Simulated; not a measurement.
## Run report: PtSe₂, molecular dynamics (part 3 of 3)

PtSe₂ (Fm-3m, 24 atoms in the cell); DFT, r2SCAN, plane waves, PAW; cutoff 500 eV, 2×2×2 k-mesh, Fermi–Dirac smearing of 0.02 eV. The structure was built on a prototype by a generator. The run did not end well. The geometry comes from this level: r2SCAN. It belongs to a series of runs on one base structure; here: nve at 100 K.

Geometry of the input (Å; fractional positions):
```
0.0000  6.2618  6.2618
6.2618  0.0000  6.2618
6.2618  6.2618  0.0000
Pt 0.0000  0.0000  0.0000
Se 0.1250  0.1250  0.1250
Se 0.3750  0.3750  0.3750
Pt 0.0000  -0.0000  0.5000
Se 0.1250  0.1250  0.6250
Se 0.3750  0.3750  0.8750
Pt 0.0000  0.5000  -0.0000
Se 0.1250  0.6250  0.1250
Se 0.3750  0.8750  0.3750
Pt 0.0000  0.5000  0.5000
Se 0.1250  0.6250  0.6250
Se 0.3750  0.8750  0.8750
Pt 0.5000  0.0000  -0.0000
Se 0.6250  0.1250  0.1250
Se 0.8750  0.3750  0.3750
Pt 0.5000  -0.0000  0.5000
Se 0.6250  0.1250  0.6250
Se 0.8750  0.3750  0.8750
Pt 0.5000  0.5000  -0.0000
Se 0.6250  0.6250  0.1250
Se 0.8750  0.8750  0.3750
Pt 0.5000  0.5000  0.5000
Se 0.6250  0.6250  0.6250
Se 0.8750  0.8750  0.8750
```

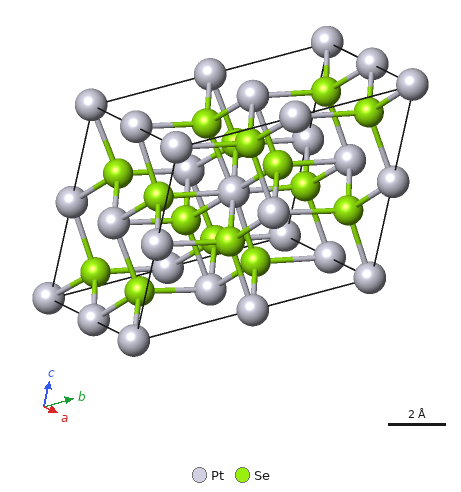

*The geometry at step 12 of the log (ball-and-stick view of the cell of the calculation, seen slightly off an axis).*

**Outcome**

| quantity | value |
| --- | --- |
| outcome | stopped at the time limit |
| mean temperature over the second half | 100 K |
| trajectory | 12 steps, 36 fs |
| ensemble | nve |
| temperature in the input | 100 K |
| time step | 3.0 fs |
| space group of the start (tolerance 0.01 Å) | Fm-3m (225) |
| wall time | 7.6 min (CPU time 29 min) |
| peak memory | 3.3 GiB |

**What went wrong**

The run was cut off by its time limit, so the output is incomplete.

Hardware: 4 threads of Arm Neoverse V2. The host was shared, and the program was a development build.
